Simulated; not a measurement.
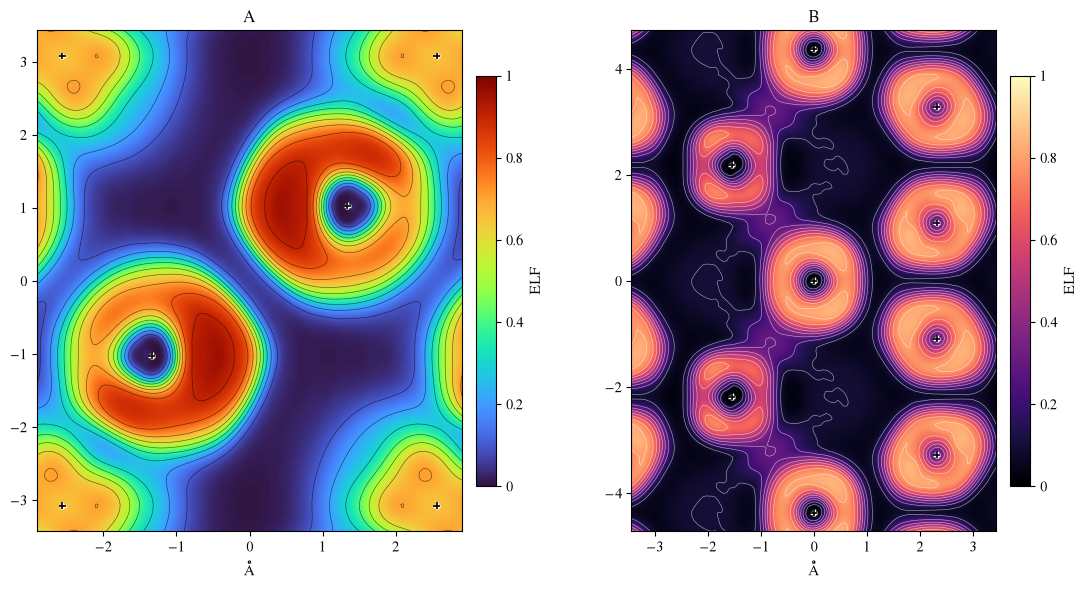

The electron localisation function of 2 systems, each on a plane through atoms (crosses mark nuclei in the plane).

The calculation used DFT, r2SCAN+rVV10, plane waves, PAW.

System 1: PtS2, the (110) plane of the conventional cell. Space group P-3m1; started from the 1T (CdI2) bulk prototype, which need not be the ambient phase.

```
Pt S
1.0
     3.55279    0.00000    0.00000
    -1.77640    3.07681    0.00000
     0.00000    0.00000    5.12370
Pt S
1 2
Direct
  0.00000 0.00000 0.00000
  0.33333 0.66667 0.23920
  0.66667 0.33333 0.76080
```

System 2: ZrTiO4, the (011) plane of the conventional cell. Space group F-43m; a cell that goes back to a database of computed crystals (as listed there, or changed since), not necessarily the ambient phase; started from the NdInCu4-216 prototype, which need not be the ambient phase; computed without spin polarisation.

Which map belongs to which system?

Panel A is system 1, PtS2: the plane holds Pt and S. Pt–S (2.39 Å): the ELF peaks at about 0.90 in the valence shell of S, 0.8 Å from its nucleus, and is about 0.50 at the midpoint. Panel B is system 2, ZrTiO4: the plane holds Zr, Ti and O. Zr–O (2.56 Å): the ELF is about 0.10 at the midpoint (no shared electron pair shows on this line).

Wall time of the runs: r2SCAN+rVV10 single point (3 atoms), 12 s; r2SCAN+rVV10 relaxation (6 atoms), 26 s. They ran on 2 threads of Arm Neoverse V1. Launch command: `dft run input.yaml --threads 2 --pin off --max-ram 2211MiB --backend cpu --events-out ev --progress --plain --runs-dir out`. The times give a sense of scale, and aren't a controlled comparison. The hosts were shared, so the times are rough. The program was a development build.
